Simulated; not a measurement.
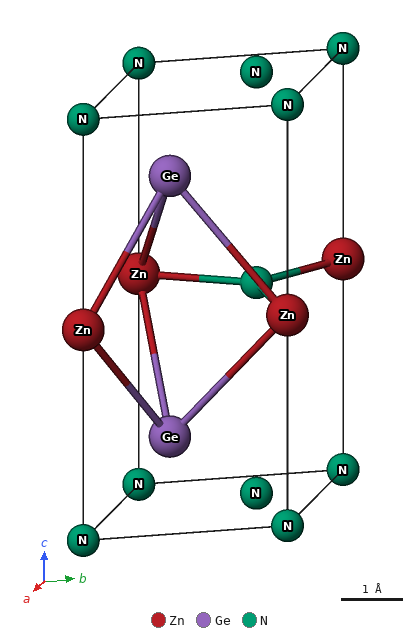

Drawn in the ball-and-stick manner and seen slightly off an axis. The lines enclose the conventional unit cell; boundary atoms appear with their images. Cell: a = 3.50 Å, b = 3.50 Å, c = 7.26 Å, α = 90.00°, β = 90.00°, γ = 120.00°.

The model was built from a structure type filled with these elements by a generator (whether the compound takes this form wasn't checked). Earlier steps of the study may have refined or changed the cell and positions. It went into a calculation with the program.

**State composition, symmetry and coordination.**

The structure is one of ZnGe$_{2}$N$_{3}$. The atoms follow space group P-6m2 (No. 187); the Bravais lattice is primitive hexagonal. Cell content 1 Zn, 2 Ge, 3 N; Z = 1. By contacts within bonding range, the coordination numbers are Zn 9, Ge 4 and N 0 to 3 (mean 1.0).

Level of theory and settings: DFT PBE, scalar-relativistic, plane waves, PAW, plane waves up to 420 eV, a 12×12×6 mesh of k-points, Gaussian smearing of 0.1 eV, no spin polarisation.

**Is the electronic structure metallic or gapped?**

No gap: in this calculation bands cross the Fermi level.

**What are the atomic charges by Bader's partition?**

Zn +0.87 e; Ge +0.92 e; N -1.22 to -0.75 e.

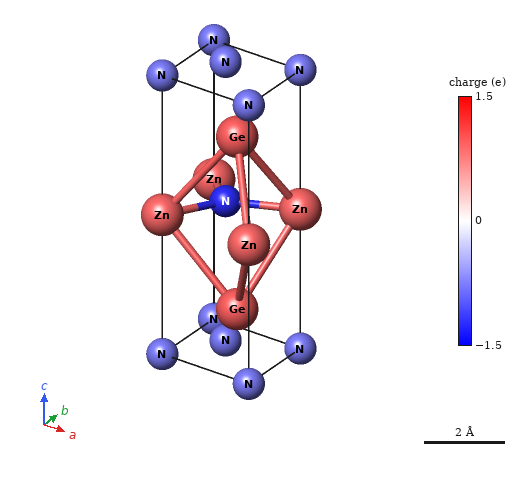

The atoms coloured by those charges. The run's cell of 6 atoms is drawn.

**Does this geometry sit at a stationary point of the energy?**

Yes. All forces vanish to within 0.01 eV/Å. The pressure is 0.0 GPa, close to zero.

Run time: the PBE single point behind this (6 atoms in its input) took 72 s on one thread of Intel Xeon 6975P-C (Granite Rapids), with a peak memory of 0.61 GiB. The command was `dft run input.yaml --threads 1 --pin off --max-ram 2560MiB --backend cpu --events-out ev --progress --plain --runs-dir out`. The host was shared, so the time is rough. The program was a development build.
